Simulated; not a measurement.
**FeSi: density, localisation and related maps**

```yaml
crystal:
  lattice:
    - [5.17540, 0.00000, 0.00000]
    - [0.00000, 0.00000, -5.17540]
    - [0.00000, 5.17540, 0.00000]
  atoms:
    - { symbol: Fe, position: [0.50000, 0.50000, 0.00000] }
    - { symbol: Fe, position: [0.00000, 0.50000, 0.50000] }
    - { symbol: Fe, position: [0.00000, 0.00000, 0.00000] }
    - { symbol: Fe, position: [0.50000, 0.00000, 0.50000] }
    - { symbol: Si, position: [0.25000, 0.75000, 0.25000] }
    - { symbol: Si, position: [0.75000, 0.75000, 0.75000] }
    - { symbol: Si, position: [0.75000, 0.25000, 0.25000] }
    - { symbol: Si, position: [0.25000, 0.25000, 0.75000] }
```

Space group F-43m; started from the zinc blende prototype, which need not be the ambient phase; spin-polarised.

Level of theory: DFT PBE, scalar-relativistic, plane waves, PAW.

The density is the valence pseudo-density of a PAW calculation; it isn't the true density close to the nuclei.

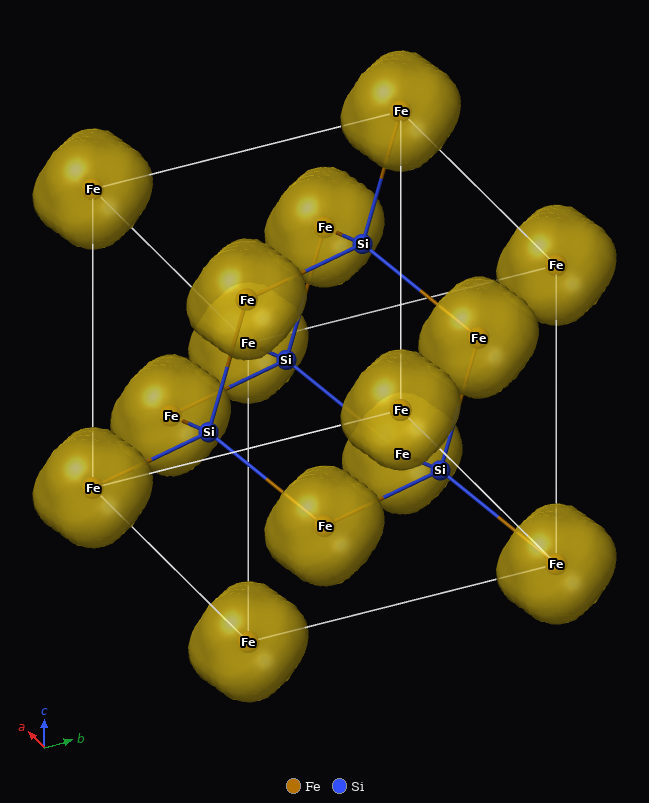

Figure 1. Isosurface of the spin density (up minus down) at +0.08 e/Å³ (yellow), seen at an oblique angle. Sticks mark near contacts.

### Describe the spin distribution.

The largest spin moments sit on Fe: +1.2 μB (×4) in one cell of 8 atoms, with smaller moments on Si (up to −0.08 μB): parallel main moments, as they must be, since the calculation's own cell holds one magnetic site. The cell of the calculation (2 atoms) carries 1.1 μB of net spin moment.

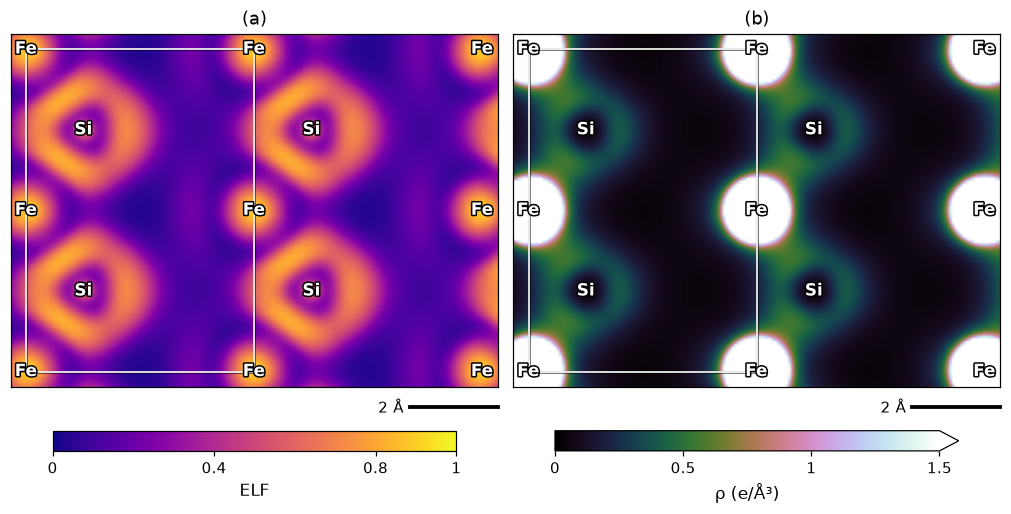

Figure 2. (a) ELF; (b) valence electron density on the (011) plane of the conventional cell.

### What does the map show?

- The section cuts through Fe and Si sites.
- Fe–Si (2.24 Å): the density is about 0.59 e/Å³ at the midpoint; the ELF peaks at about 0.80 between the atoms.
- Between the atoms the lowest density in this plane is 0.04 e/Å³.
- The features right at Fe lie inside the PAW spheres, where the map follows smoothed inner orbitals and isn't to be read closely.

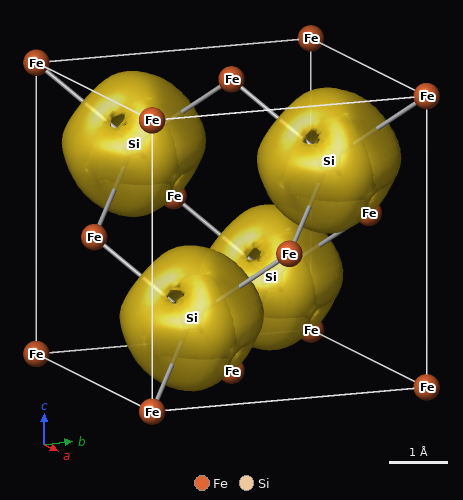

Figure 3. Isosurface of the electron localisation function at 0.6 (yellow), seen slightly off an axis. Only the valence region is drawn (cores and ρ < 0.01 e/Å³ removed). Sticks mark near contacts.

### Describe the localisation domains.

At this value the surface marks out four regions wrapped around Si (the valence shell of each), counted in one cell of 8 atoms. Regions shared between cells count once.

### Does the calculation make it a metal, or give it a gap?

It is metallic or semimetallic at this level of theory: no gap opens.

Time and hardware: the PBE single point behind this (2 atoms in its input) took 52 s of wall time on one thread of Intel Xeon at 2.5 GHz (Skylake/Cascade Lake), with a peak memory of 0.43 GiB. Command: `dft run input.yaml --threads 1 --pin off --max-ram 2560MiB --backend cpu --events-out ev --progress --plain --runs-dir out`. The host was shared, so the time is rough. The program was a development build.
